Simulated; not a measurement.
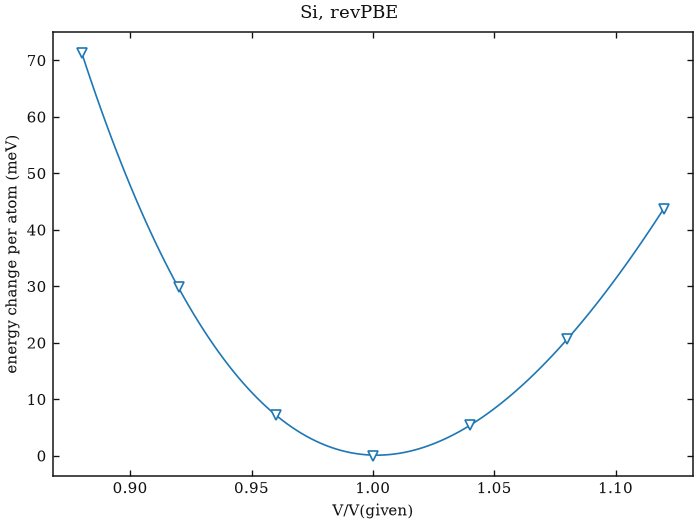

The picture above shows the energy change per atom against V/V(given) for Si, space group Fm-3m (No. 225).

Structure:
```yaml
crystal:
  lattice:
    - [0.00000, 1.93863, 1.93863]
    - [1.93863, 0.00000, 1.93863]
    - [1.93863, 1.93863, 0.00000]
  atoms:
    - { symbol: Si, position: [0.00000, 0.00000, 0.00000] }
```

Calculation: plane-wave DFT, scalar-relativistic PAW made under PBE with cores redone for the functional, no dispersion; the given relaxed cell is scaled uniformly, energy at zero smearing counts from the unscaled cell, pressure at the given Fermi-Dirac smearing is positive in compression. Level: revPBE, no spin polarisation.

```json
{"setting": "wave cutoff", "value": "420 eV"}
{"setting": "smearing width", "value": "0.1 eV"}
{"setting": "k mesh", "value": "16×16×16"}
```

V(given) is 14.57 Å³/atom.

This calculation gives: equilibrium volume 14.59 Å³/atom and bulk modulus 84.1 GPa.

Now the level changes from revPBE to BLYP, each curve being scaled from that level's own relaxed cell. The second calculation uses k mesh 15×15×15. How do these quantities change?

The equilibrium volume rises from 14.59 to 16.60 Å³/atom (+14 %) and the bulk modulus falls from 84.1 to 51.5 GPa (−39 %).

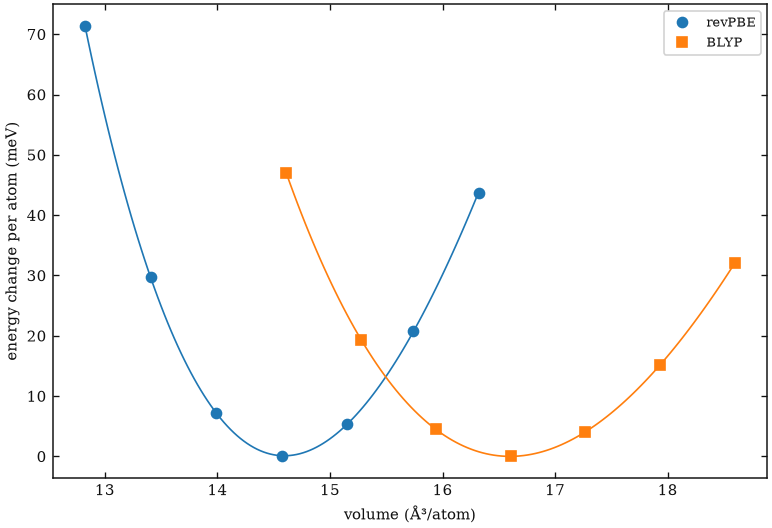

The two results together.

V0 and the bulk modulus come from third-order Birch–Murnaghan fits.

Wall-clock times: revPBE equation of state (7 runs), 0.72 to 1.2 s each on 2 threads of Intel Xeon Platinum 8488C (Sapphire Rapids); BLYP equation of state (7 runs), 0.95 to 1.5 s each on 2 threads of Intel Xeon Platinum 8259CL (Skylake/Cascade Lake). The times give a sense of scale, and aren't a controlled comparison. The hosts were shared, and the program was a development build.
